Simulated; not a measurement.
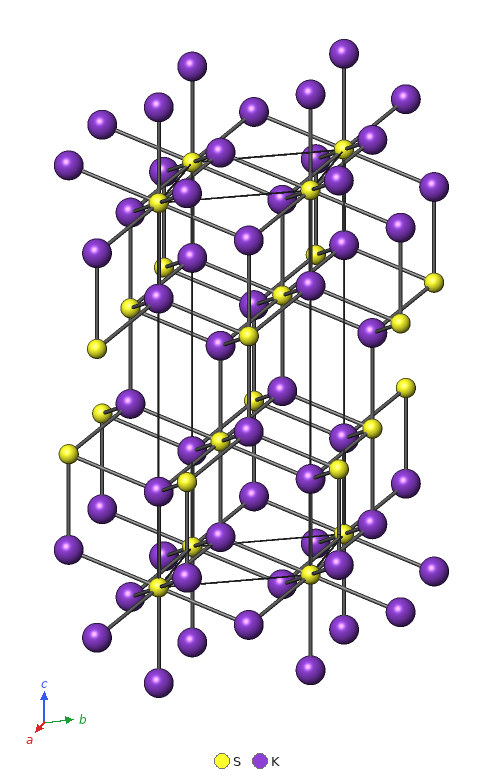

Crystal structure, ball-and-stick style, seen slightly off an axis. The box is the conventional unit cell; atoms on or close to its faces, edges and corners are drawn wherever they repeat. The first bonded neighbours in the surrounding cells are also shown.

K₂S, space group R-3m (No. 166), a = 5.184 Å, b = 5.184 Å, c = 12.944 Å, α = 90.00°, β = 90.00°, γ = 120.00°. The structure comes from a structure type filled with these elements by a generator (whether the compound takes this form wasn't checked). The cell was then strained or its atoms displaced on purpose. The program was used for an electronic-structure calculation on it.

This one geometry was computed with an electronic-structure code (DFT, plane waves, PAW) at three levels of theory: HSE06, r2SCAN and PBE. It was relaxed with r2SCAN and then strained.

**How does the band gap change with the level of theory?**

PBE: a gap of 2.40 eV, indirect; r2SCAN: a gap of 2.77 eV, indirect; HSE06: a gap of 3.33 eV, indirect.

**Collect the results in a table.**

| level | cutoff (eV) | k-mesh of the run's cell | gap (eV) | pressure (GPa) |
| --- | --- | --- | --- | --- |
| HSE06 | 420 | 4×4×4 | 3.33 | 0.4 |
| r2SCAN | 500 | 6×6×6 | 2.77 | 0.2 |
| PBE | 420 | 6×6×6 | 2.40 | 0.7 |

Gaps are taken on the k-mesh or band path of each run.

Wall-clock times with 3 atoms in the input: PBE single point, 2.4 s; r2SCAN single point, 5.2 s; HSE06 single point, 47 s. They ran on 2 threads (processor not recorded). Launch command: `dft run input.yaml --threads 2 --pin off --max-ram 2211MiB --backend cpu --events-out ev --progress --plain --runs-dir out`. Each time covers all that its run computed. The program was a development build.
